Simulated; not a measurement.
# Cu(111) / 1 layer Rh(111) / Cu(111): resistance against film thickness

How does the resistance across the layers grow with the film in Cu(111) / 1 layer Rh(111) / Cu(111)?

Program: an electronic-structure code. Level of theory: plane-wave DFT, PBEsol, PAW files; ballistic transport by layer matching (Landauer), zero bias. Results are calculated unless marked as measured.

### 1. The structure

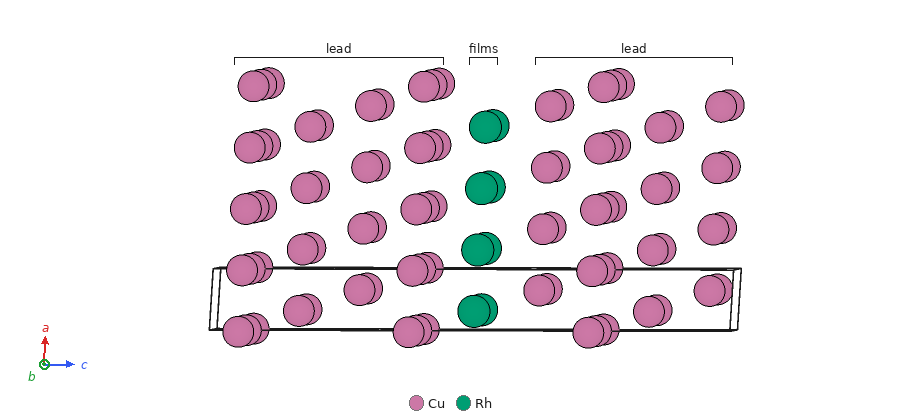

The cell as given, from the side, with the c axis across the page (copper pink, rhodium teal). 4×2×1 cells are drawn. Some periodic images of atoms are drawn too.

The cell holds 9 atoms: 8 Cu and 1 Rh. Cell: a = 2.556 Å, b = 2.556 Å, c = 19.127 Å, α = 90.0°, β = 90.0°, γ = 120.0°. It derives from Cu and Rh. Regions: lead, 8 atoms (8 Cu); films, 1 atom (1 Rh). The structure is stacked along c, and the current runs across the ab planes.

### 2. With 1 layer

The film is laid into the lead at the lead's in-plane lattice, and the cell closes on the lead's own image. The mesh across the current, 32×32, is finer than the density's, because channels open and close sharply across the zone. Energies from -1 to 1 eV in steps of 0.036 eV cover the slope of the Fermi function at 300 K, so the program can form a conductance.

input.yaml

```yaml
crystal:
  lattice:
    - [2.5561627297, 0.0, 0.0]
    - [-1.2780813649, 2.2137018601, 0.0]
    - [0.0, 0.0, 19.127005172]
  atoms:
    - { symbol: Cu, position: [0.0, 0.0, 0.0545589367] }
    - { symbol: Cu, position: [0.3333333333, 0.6666666667, 0.1636768101] }
    - { symbol: Cu, position: [0.6666666667, 0.3333333333, 0.2727946835] }
    - { symbol: Cu, position: [0.0, 0.0, 0.3819125569] }
    - { symbol: Rh, position: [0.3333333333, 0.6666666667, 0.5] }
    - { symbol: Cu, position: [0.6666666667, 0.3333333333, 0.6180874431] }
    - { symbol: Cu, position: [0.0, 0.0, 0.7272053165] }
    - { symbol: Cu, position: [0.3333333333, 0.6666666667, 0.8363231899] }
    - { symbol: Cu, position: [0.6666666667, 0.3333333333, 0.9454410633] }
kpoints:
  mp_grid: { grid: [17, 17, 2] }
hamiltonian:
  xc: pbesol
scf:
  occupations: { method: fermi_dirac, width: 0.1 }
output:
  transmission: { leads: [[0, 1]], kmesh: [32, 32], e_range: [-1.0, 1.0], de: 0.036 }
  write_potential: true
  write_density: true
  volumetric_format: npy
  elf: true
```

On the command line:

```bash
dft run input.yaml --threads 4 --pin off --max-ram 8192MiB --backend cpu --events-out ev --progress --plain --runs-dir out
```

Numbers of over 12 decimals in the logs are rounded to 6 here.

What it wrote:

```text
Engine: dft, aarch64-unknown-linux-gnu
Pseudopotentials: kind: paw
Pseudopotential: Cu, paw, valence charge 19, recommended cutoff 420 eV (normal), Cu.paw
Pseudopotential: Rh, paw, valence charge 17, recommended cutoff 420 eV (normal), Rh.paw
Functional definition: PBEsol
  exchange = pbesol_x
  correlation = pbesol_c
Crystal: 9 atoms, lattice volume = 108.232 Å³
Basis set: ecut = 420 eV, 2169 PW (Γ)
Bands: 102, of which v1, the nominal top of the filled ones, is band 85 counted from 1 (84 counted from 0)
Symmetry: 12 space group operations
Space group: P-3m1 (ITA 164), of the structure as read, at distance tolerance 4.8e-5 Å
k-points: 66 of 578
Non-local potential: Cu, projectors of the file, l = 0: 3, l = 1: 2, l = 2: 3, l = 3: 1
Non-local potential: Rh, projectors of the file, l = 0: 3, l = 1: 2, l = 2: 2, l = 3: 1
PAW form: soft (Blöchl's): semilocal exchange-correlation on the pseudo side does not see the compensation charge
PAW frozen core: Cu, regenerated for the run's functional, and the local potential with it (the file was generated under x = pbe(κ = 0.804, μ = 0.219515), c = pbe(β = 0.066725))
PAW frozen core: Rh, regenerated for the run's functional, and the local potential with it (the file was generated under x = pbe(κ = 0.804, μ = 0.219515), c = pbe(β = 0.066725))
PAW one-centre angular grid: Cu, 590 points (default); XC on 64 Gauss nodes
PAW one-centre angular grid: Rh, 590 points (default); XC on 64 Gauss nodes
Initial density: superposition of atomic densities (neutral atoms: chi_scale 0, normalization atom), corrected by the library's trained network
Initial wavefunctions: pseudopotential atomic-orbital guess
Functional: x = pbesol(κ = 0.804, μ = 0.123457), c = pbesol(β = 0.046)
SCF iter   1: F=—  HF=-59048.768301 eV  |F-HF|=—  |Δ(HF+E_count)|=         —  Δρ=2.17e-2  dr2=1.62e0  ethr=1.77e-3  ⟨swp⟩=5.1  Hψ=21374  notcnv=0  defer=277
preconditioner: auto → Kerker (q_TF=auto, 2.939 Å⁻¹)  [metal: Δε(μ)=0.025 eV  Ē_g=10.165 eV  σ=0.100 eV  W_gap=0.06  n_scr=46 (ndim 8)  ℏωp=35.2 eV  f_vac=0.000  D(μ)=4.35/eV (n_scr^D=16)]
SCF iter   2: F=—  HF=-59048.706124 eV  |F-HF|=—  |Δ(HF+E_count)|=   6.22e-2  Δρ=5.70e-3  dr2=6.54e-1  ethr=9.61e-4  ⟨swp⟩=2.0  Hψ=8298  notcnv=0  defer=528
SCF iter   3: F=—  HF=-59048.698110 eV  |F-HF|=—  |Δ(HF+E_count)|=   8.01e-3  Δρ=3.18e-3  dr2=1.47e-1  ethr=3.87e-4  ⟨swp⟩=1.0  Hψ=6204  notcnv=0  defer=528
SCF iter   4: F=—  HF=-59048.695125 eV  |F-HF|=—  |Δ(HF+E_count)|=   2.98e-3  Δρ=1.36e-3  dr2=3.15e-2  ethr=8.67e-5  ⟨swp⟩=1.0  Hψ=6204  notcnv=0  defer=528
SCF iter   5: F=—  HF=-59048.694531 eV  |F-HF|=—  |Δ(HF+E_count)|=   5.95e-4  Δρ=6.30e-4  dr2=3.73e-3  ethr=1.87e-5  ⟨swp⟩=1.0  Hψ=6204  notcnv=0  defer=528
SCF iter   6: F=—  HF=-59048.694464 eV  |F-HF|=—  |Δ(HF+E_count)|=   6.71e-5  Δρ=9.56e-4  dr2=2.50e-3  ethr=2.21e-6  ⟨swp⟩=2.6  Hψ=9199  notcnv=0  defer=528
SCF iter   7: F=—  HF=-59048.694318 eV  |F-HF|=—  |Δ(HF+E_count)|=   1.45e-4  Δρ=9.56e-5  dr2=4.92e-5  ethr=1.48e-6  ⟨swp⟩=1.0  Hψ=6250  notcnv=0  defer=528
SCF iter   8: F=—  HF=-59048.694327 eV  |F-HF|=—  |Δ(HF+E_count)|=   8.10e-6  Δρ=6.77e-5  dr2=1.56e-5  ethr=2.91e-8  ⟨swp⟩=2.3  Hψ=10036  notcnv=0  defer=528
SCF iter   9: F=—  HF=-59048.694326 eV  |F-HF|=—  |Δ(HF+E_count)|=   8.51e-7  Δρ=2.58e-5  dr2=1.77e-6  ethr=9.22e-9  ⟨swp⟩=1.4  Hψ=6296  notcnv=0  defer=528
SCF iter  10: F=—  HF=-59048.694326 eV  |F-HF|=—  |Δ(HF+E_count)|=   4.01e-8  Δρ=2.67e-5  dr2=1.03e-6  ethr=1.05e-9  ⟨swp⟩=2.1  Hψ=10276  notcnv=0  defer=528
SCF iter  11: F=-59048.694325 eV  HF=-59048.694326 eV  |F-HF|=6.47e-8  |Δ(HF+E_count)|=   1.17e-7  Δρ=5.53e-6  dr2=6.19e-8  ethr=5.92e-11  ⟨swp⟩=7.0  Hψ=28198  notcnv=0
SCF 1 converged in 11 iterations: F = -59048.694325 eV  dr2 = 6.19e-8
  greatest PAW one-centre occupation: 1.000 electrons in one spin orbital (limit 2), on the Cu atom at site 5 (counted from 0), in its partial waves of l = 0
transmission: 287 of 2856 steps passed
transmission: 575 of 2856 steps passed
[...]
transmission: 2856 of 2856 steps passed
SCF converged after 11 iterations
Free energy (F): -59048.694325 eV
Harris-Foulkes:  -59048.694326 eV  (|F-HF|=6.47e-8)
Internal energy: -59048.561516 eV  (E = F + TS)
E sigma→0 (E₀):  -59048.627921 eV
Entropy (-TS):   -0.132809 eV (-14.757 meV/atom)
Fermi energy:    17.242918 eV
--- Per-component energies (eV) ---
  E_band       = -2951.795093
  E_kinetic    = 2974.875851
  E_local      = -35012.217930  (includes V_loc(G=0)·N_el)
  E_nonlocal   = 3489.973684
  E_hartree    = 15332.281857
  E_xc         = -932.632147
  E_vxc        = -1200.829927  (∫ρ·V_xc dr)
  E_paw        = -16535.158957  (= ΣΔE_a)
  E_vpaw       = -3868.151817  (= ΣTr[D̂ρ^β])
  E_aug_tail   = 0.002955  (compensation charges beyond the density's cutoff)
  E_ewald      = -28367.612647
  E_core_change = 1.925817  (= ΣΔE_core)
  E_smearing   = -0.132809  (= −TS)
  E_closure    = 0.000000  (closes the sum)
  Σ components = -59048.694325   (vs F -59048.694325, Δ=0.00e0)
--- Band table (eV; the first three rows and the last of 66) ---
  k-point 0: bands = [... 81 lower, 15.4385, 15.5836, 15.5836, 15.6208, 15.6208, 15.7181, 15.8487, 17.4802, ... 13 higher]
  k-point 1: bands = [... 81 lower, 15.4709, 15.4709, 15.5680, 15.5680, 15.6260, 15.6260, 16.2734, 17.4802, ... 13 higher]
  k-point 2: bands = [... 81 lower, 15.4117, 15.4533, 15.5889, 15.5889, 15.6239, 16.1209, 16.3653, 17.4560, ... 13 higher]
  k-point 65: bands = [... 81 lower, 19.9582, 19.9651, 20.0915, 20.3681, 20.5696, 21.0940, 21.2571, 21.7210, ... 13 higher]
--- Transmission ---
  basis      : 55 plane waves across, 28 finite elements along
  points     : 102, standing for a mesh of 32 x 32
  filling    : by the input's occupations and mesh, since the crystals that have channels conduct as metals do. If one of these is a semiconductor, that mesh has misplaced its level
  energies   : 56 from -1.000000 to 0.980000 eV about the Fermi level, 0.036000 eV apart; the leads are filled to 0.000000 eV, and channels, transmission and decay are at 0.008000 eV
  crystal 0  : Cu1, at the sites [0, 1], period 2.0871 Å, over 16.70 Å; its Hamiltonian steps by up to 7.7 meV
    offset         : up to 0.0000 Å between an atom of the period and one for which it stands
    filled         : 19.2 meV over the level at which it is neutral
    channels       : 7.880859e-1 a spin
    conductance    : 1.0809e15 S/m² at 300 K; may be off by some 0.0 % by where its bands' edges are placed, 2.9 % from the k-mesh, 0.1 % from the distance to neutral
    slowest decay  : 0.0522 /Å at (0.0938, 0.0000)
  junction   : crystal 0 to crystal 0, 0.70 to 17.74 Å
    transmission   : 6.140725e-1 a spin
    conductance    : 8.3320e14 S/m² at 300 K (7.8438e14 on every other point, 8.3609e14 on every other energy)
    error estimate : 0.3 % from the energy spacing and 0.0 % from band edges of the leads and from resonances (wavevectors taken as independent; lower de), 4.1 % from the k-mesh, 2.2 % from the steps of its leads' Hamiltonians or their offsets (lay more layers), 1.1 % from the distance to neutral
    resistance     : 2.7507e-4 Ω µm² beyond half of each lead's own
```

It took 77 s on 4 threads of Arm Neoverse V1, shared host; peak memory 0.87 GiB; 4.8 min of CPU time.

Reading the cycles: dr2 is the Hartree energy of the density residual (eV), the measure of convergence; HF is the Harris–Foulkes estimate of the energy, which meets the free energy F at convergence.

Numbers from this step:

```
free energy                                                                : -59048.6943 eV
energy at zero smearing                                                    : -59048.6279 eV
Fermi energy                                                               : 17.24 eV
cell area                                                                  : 5.659 Å²
step of the lead's potential                                               : 7.7 meV
ballistic conductance of the lead                                          : 1.08e15 S/m²
estimated errors of the lead's conductance                                 : 0, 2.9, 0.1 % (band edges, k-mesh, distance from neutral)
lead conductance per cell                                                  : 0.7894 G₀
conductance of the junction                                                : 8.33e14 S/m²
junction conductance per cell                                              : 0.6085 G₀
estimated errors of the junction's conductance                             : 0.3, 0, 4.1, 2.2, 1.1 % (energy step, band edges, k-mesh, leads' steps, distance from neutral)
area resistance that the stack adds (contact term taken off, spin by spin) : 0.2751 fΩ m²
```

Per spin. Transmission, zone mean against energy, zero at the Fermi level:

| energy (eV) | transmission, zone mean |
| --- | --- |
| -1.000 | 0.447 |
| -0.784 | 0.485 |
| -0.604 | 0.502 |
| -0.388 | 0.545 |
| -0.208 | 0.583 |
| -0.064 | 0.602 |
| 0.008 | 0.614 |
| 0.116 | 0.659 |
| 0.188 | 0.647 |
| 0.404 | 0.589 |
| 0.584 | 0.611 |
| 0.800 | 0.580 |

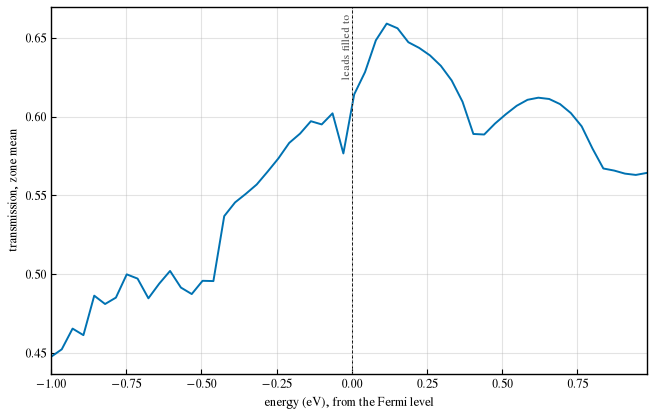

Transmission, zone mean against energy.

Per spin. Table of open channels, zone mean, lead by energy, zero at the Fermi level:

| energy (eV) | open channels, zone mean, lead |
| --- | --- |
| -1.000 | 0.647 |
| -0.892 | 0.665 |
| -0.784 | 0.688 |
| -0.712 | 0.724 |
| -0.604 | 0.735 |
| -0.496 | 0.729 |
| -0.388 | 0.753 |
| -0.316 | 0.782 |
| -0.208 | 0.782 |
| -0.100 | 0.782 |
| 0.008 | 0.788 |
| 0.116 | 0.812 |
| 0.188 | 0.835 |
| 0.296 | 0.823 |
| 0.404 | 0.823 |
| 0.512 | 0.829 |
| 0.584 | 0.829 |
| 0.692 | 0.829 |
| 0.800 | 0.847 |
| 0.908 | 0.847 |

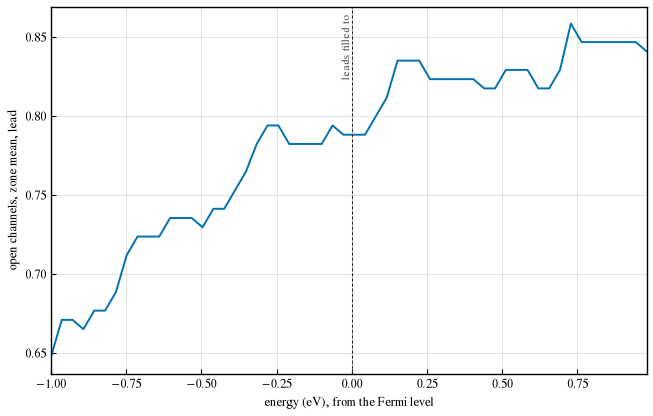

Open channels, zone mean, lead, plotted against energy.

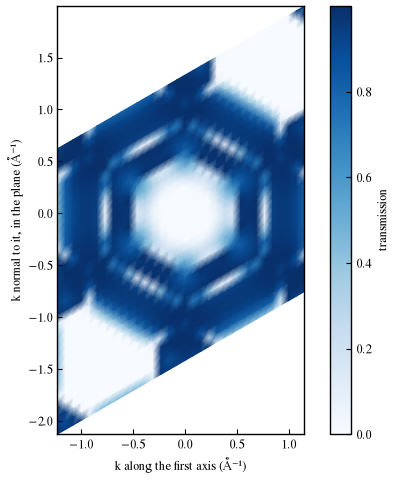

Transmission over k1 and k2. At 0.0080 eV from the Fermi level.

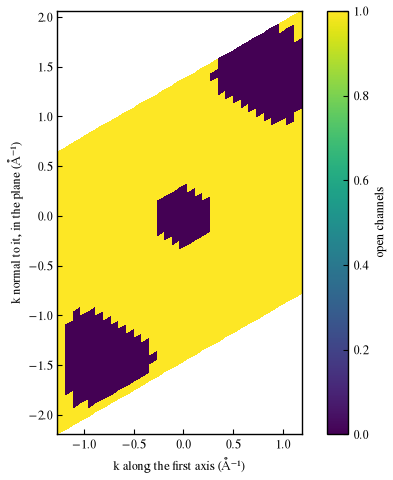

Open channels over k1 and k2. At 0.0080 eV from the Fermi level.

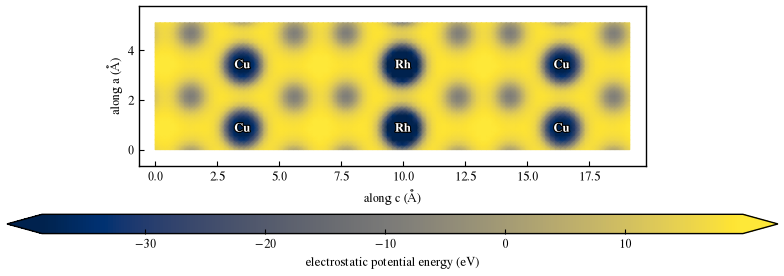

Electrostatic potential energy in the ca plane at fractional y = 0.667, with atoms of Cu and Rh within 0.2 Å of it. With pseudopotentials it is smooth inside the atoms' cores, unlike the true potential.

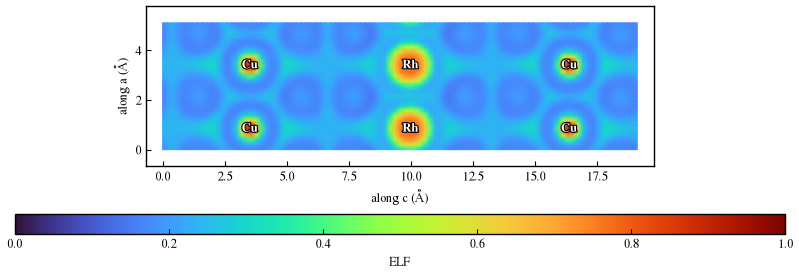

ELF in the ca plane at fractional y = 0.667, with atoms of Cu and Rh within 0.2 Å of it. It is the smooth field of the valence electrons, not physical close to the nuclei.

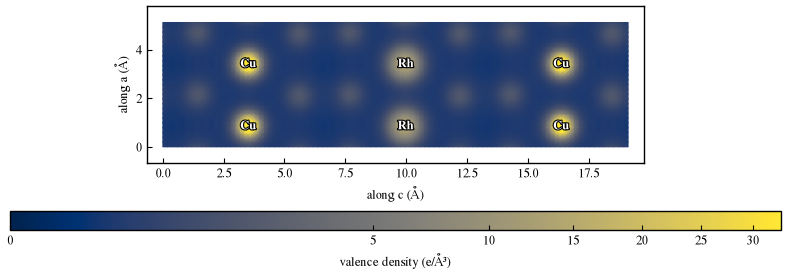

Valence density in the ca plane at fractional y = 0.667, with atoms of Cu and Rh within 0.2 Å of it. It is the smooth field of the valence electrons, not physical close to the nuclei. The colour scale is stretched toward low values.

The lead's potential steps by 7.7 meV from period to period, small in itself. The program estimates the junction's conductance to 4.1 % from the k-mesh, 1.1 % from the leads' distance from neutral and 2.2 % from their steps.

By hand: 1/G − 1/G_lead = 1/0.8332 − 1/1.081 = 0.275 fΩ m² with G in 10¹⁵ S/m².

### 3. With 3 layers, film layers 3

The stack now holds 3 film layers; the k-mesh follows the cell, and the energies span -0.27 to 0.27 eV.

System of this step: Cu(111) / 3 layers Rh(111) / Cu(111). The cell holds 11 atoms: 8 Cu and 3 Rh. Its edges and angles: a = 2.556 Å, b = 2.556 Å, c = 24.033 Å, α = 87.0°, β = 93.0°, γ = 120.0°. It derives from Cu and Rh. Regions: lead, 8 atoms (8 Cu); films, 3 atoms (3 Rh). The structure is stacked along c, and the current runs across the ab planes.

input.yaml

```yaml
crystal:
  lattice:
    - [2.5561627297, 0.0, 0.0]
    - [-1.2780813649, 2.2137018601, 0.0]
    - [-1.2780813649, 0.73790062, 23.9874454502]
  atoms:
    - { symbol: Cu, position: [0.0145013227, 0.9854986773, 0.0435039682] }
    - { symbol: Cu, position: [0.3768373016, 0.6231626984, 0.1305119047] }
    - { symbol: Cu, position: [0.7391732804, 0.2608267196, 0.2175198411] }
    - { symbol: Cu, position: [0.1015092592, 0.8984907408, 0.3045277775] }
    - { symbol: Rh, position: [0.4662292768, 0.5337707232, 0.3986878305] }
    - { symbol: Rh, position: [0.8333333333, 0.1666666667, 0.5] }
    - { symbol: Rh, position: [0.2004373898, 0.7995626102, 0.6013121695] }
    - { symbol: Cu, position: [0.5651574075, 0.4348425925, 0.6954722225] }
    - { symbol: Cu, position: [0.9274933863, 0.0725066137, 0.7824801589] }
    - { symbol: Cu, position: [0.2898293651, 0.7101706349, 0.8694880953] }
    - { symbol: Cu, position: [0.6521653439, 0.3478346561, 0.9564960318] }
kpoints:
  mp_grid: { grid: [17, 17, 2] }
hamiltonian:
  xc: pbesol
scf:
  occupations: { method: fermi_dirac, width: 0.1 }
output:
  transmission:
    leads: [[0, 1]]
    kmesh: [32, 32]
    e_range: [-0.27, 0.27]
    de: 0.036
  write_potential: true
  write_density: true
  volumetric_format: npy
```

What it wrote:

```text
[...]
--- Transmission ---
  basis      : 55 plane waves across, 36 finite elements along
  points     : 273, standing for a mesh of 32 x 32
[...]
filled         : 19.1 meV over the level at which it is neutral
    channels       : 7.880859e-1 a spin
[...]
slowest decay  : 0.0563 /Å at (-0.0938, 0.0938)
  junction   : crystal 0 to crystal 0, 0.70 to 22.60 Å
    transmission   : 6.393439e-1 a spin
[...]
resistance     : 2.4627e-4 Ω µm² beyond half of each lead's own
[key lines of the parts left out:]
SCF converged after 12 iterations
Free energy (F): -71725.688943 eV
Fermi energy:    18.241549 eV
```

It took 2.2 min on 4 threads; peak memory 1.9 GiB.

Numbers from this step:

* free energy: -71725.6889 eV
* energy at zero smearing: -71725.5679 eV
* Fermi energy: 18.24 eV
* step of the lead's potential: 9 meV
* conductance of the junction: 8.54e14 S/m²
* junction conductance per cell: 0.6234 G₀
* estimated errors of the junction's conductance: 0.2, 0, 2.2, 2.4, 0.7 % (energy step, band edges, k-mesh, leads' steps, distance from neutral)
* area resistance that the stack adds (contact term taken off, spin by spin): 0.2463 fΩ m²

Per spin. Transmission, zone mean against energy, zero at the Fermi level:

| energy (eV) | transmission, zone mean |
| --- | --- |
| -0.270 | 0.564 |
| -0.234 | 0.562 |
| -0.198 | 0.568 |
| -0.162 | 0.572 |
| -0.126 | 0.586 |
| -0.090 | 0.584 |
| -0.054 | 0.618 |
| -0.018 | 0.619 |
| 0.018 | 0.639 |
| 0.054 | 0.633 |
| 0.090 | 0.631 |
| 0.126 | 0.625 |
| 0.162 | 0.627 |
| 0.198 | 0.596 |
| 0.234 | 0.586 |
| 0.270 | 0.574 |

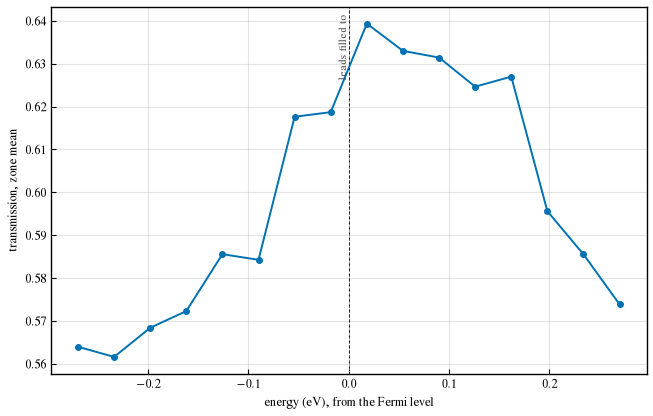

Transmission, zone mean against energy.

The conductance of the junction is 8.5e14 S/m², 2.5 % over the 8.3e14 S/m² of the last finished run, within the error estimates, leads' steps apart, of 4.1 and 2.2 %.

[end of part 1 of 2]

[Logs are printed without paths, hosts, clocks, repeated set-up lines and the standing remarks that a program may print on its own settings, such as how far it seeks lower states.]

[Hosts, paths, dates, database ids (printed as entryN), source tags and the programs' standing remarks are cut or masked in the printed files.]
